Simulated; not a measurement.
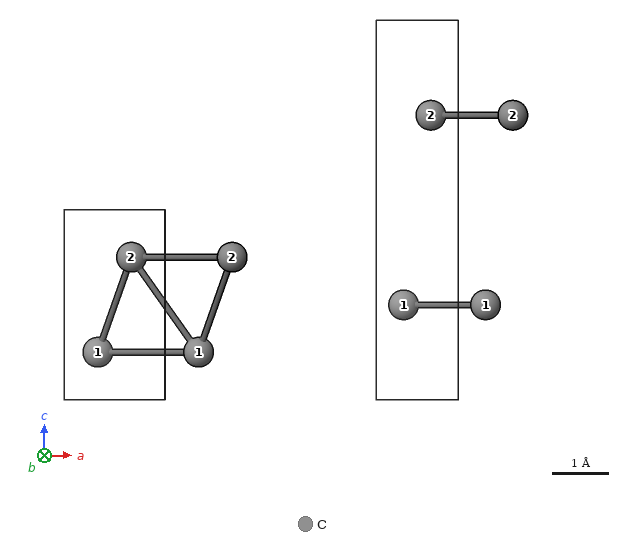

Two geometries of solid C (a generated structure, set up in P6_3/mmc), drawn at one scale. One is the start of a relaxation, the other its converged end. Style: ball-and-stick. Shown: the cell of the calculation, repeated 2 × 1 × 1 with one cell outlined, along the b axis.

All numbers below come from an electronic-structure code, DFT, r2SCAN, plane waves (500 eV) with PAW, scalar-relativistic. (plane-wave cutoff 500 eV; k-point mesh 17 × 17 × 9; occupations fermi dirac; smearing width 0.1 eV; no spin polarisation; cell and atoms relaxed; force threshold 0.01 eV/Å; at most 60 steps)

### Which one is relaxed?

The right one is the relaxed one. Phase: hcp. The energy falls by 602 meV per atom in 32 accepted moves (38 points after the start). All forces vanish by symmetry, so only the cell relaxes. The pressure goes from 11.78 to 0.00 GPa. The line search rejected the trial steps at points 15, 27 of the run, counted from 0. At 4 points the geometry stayed and the basis and grid were re-selected for the new cell (energy shift of 116 meV per atom at most each time). The atoms keep their places relative to the cell (all moves are under 0.005 Å). The volume changes by +32.1 %, with a = b 2.107 → 1.714 Å (−18.7 %), c 3.441 → 6.869 Å (+99.6 %). Some distances before and after: C1–C2 2.107 → 3.574 Å, C1–C1 2.107 → 1.714 Å. The space group stays P6_3/mmc (No. 194).

Timing: the r2SCAN relaxation behind this (2 atoms in its input) took 2.1 min on one thread of Intel Xeon Platinum 8259CL (Skylake/Cascade Lake). Command: `dft run input.yaml --threads 1 --pin off --max-ram 3584MiB --backend cpu --events-out ev --progress --plain --runs-dir out`. The host was shared, so the time is rough. The program was a development build.
